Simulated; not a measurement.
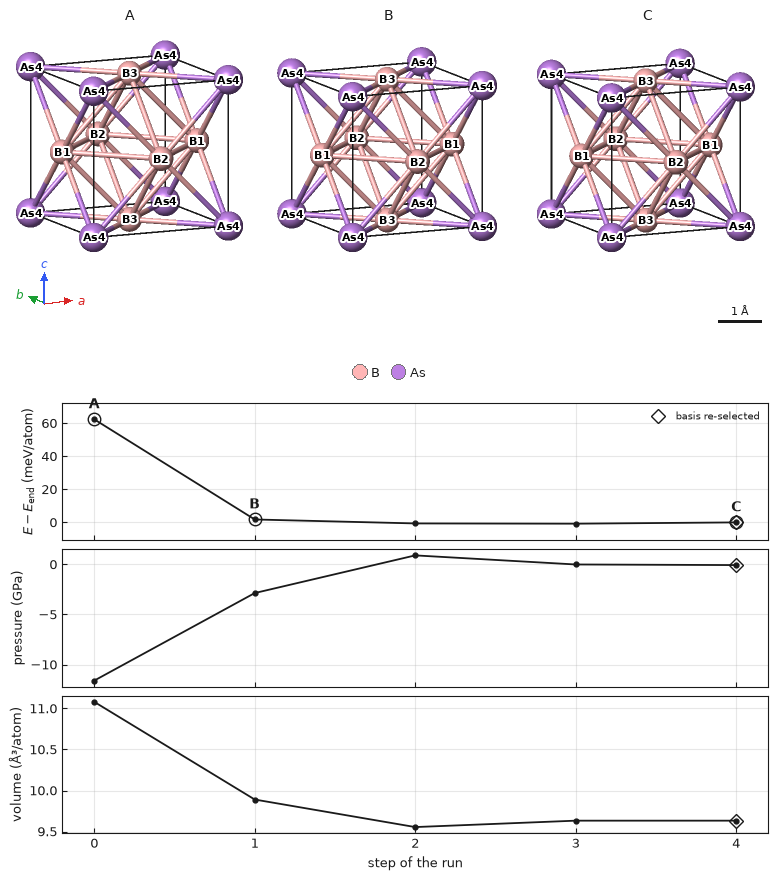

Frames of a relaxation of a crystal of B$_{3}$As (a generated structure, set up in Pm-3m) (coarse preliminary run), marked on the history of the run. Style: ball-and-stick. Shown: the cell of the calculation, slightly off an axis.

Method: DFT PBE, scalar-relativistic, plane waves, PAW. Settings: plane-wave cutoff 420 eV; k-point mesh 6 × 6 × 6; occupations gaussian; smearing width 0.1 eV; no spin polarisation; cell and atoms relaxed; force threshold 0.04 eV/Å; at most 70 steps.

Describe the path.

The energy falls by 62.3 meV per atom in 3 accepted moves (4 points after the start). All forces vanish by symmetry, so only the cell relaxes. The pressure goes from −11.60 to −0.07 GPa. The SCF was repeated once at an unchanged geometry on a basis and grid sized afresh for the cell, which shifted the energy by 0.8 meV per atom at most. No atom moves by more than 0.005 Å relative to the cell. The drawn cell changes as follows: a = b = c 3.539 → 3.378 Å (−4.6 %); the volume changes by −13.1 %. Near-neighbour distances that change, for instance: B1–B2 2.502 → 2.388 Å, B1–As4 2.502 → 2.388 Å. The space group stays Pm-3m (No. 221). Energy changes below include the shifts from bases selected anew. From step 0 to 1: volume −10.7 %, energy −60.5 meV per atom. From step 1 to 4: volume −2.6 %, energy −1.8 meV per atom.

```json
{"step": "0", "E − E(0), meV/atom": "0.00", "pressure, GPa": "-11.60", "volume, Å³/atom": "11.081", "note": ""}
{"step": "1", "E − E(0), meV/atom": "-60.55", "pressure, GPa": "-2.86", "volume, Å³/atom": "9.890", "note": ""}
{"step": "2", "E − E(0), meV/atom": "-62.94", "pressure, GPa": "0.90", "volume, Å³/atom": "9.554", "note": ""}
{"step": "3", "E − E(0), meV/atom": "-63.09", "pressure, GPa": "-0.01", "volume, Å³/atom": "9.632", "note": ""}
{"step": "4", "E − E(0), meV/atom": "-62.32", "pressure, GPa": "-0.07", "volume, Å³/atom": "9.632", "note": "same geometry, new basis"}
```

Timing: the PBE cell relaxation behind this (4 atoms in its input) took 11 s (wall time) on one thread of Intel Xeon at 2.5 GHz (Skylake/Cascade Lake), with a peak memory of 0.33 GiB. Command: `dft run input.yaml --threads 1 --pin off --max-ram 2560MiB --backend cpu --events-out ev --progress --plain --runs-dir out`. The host was shared with other jobs. The program was a development build.
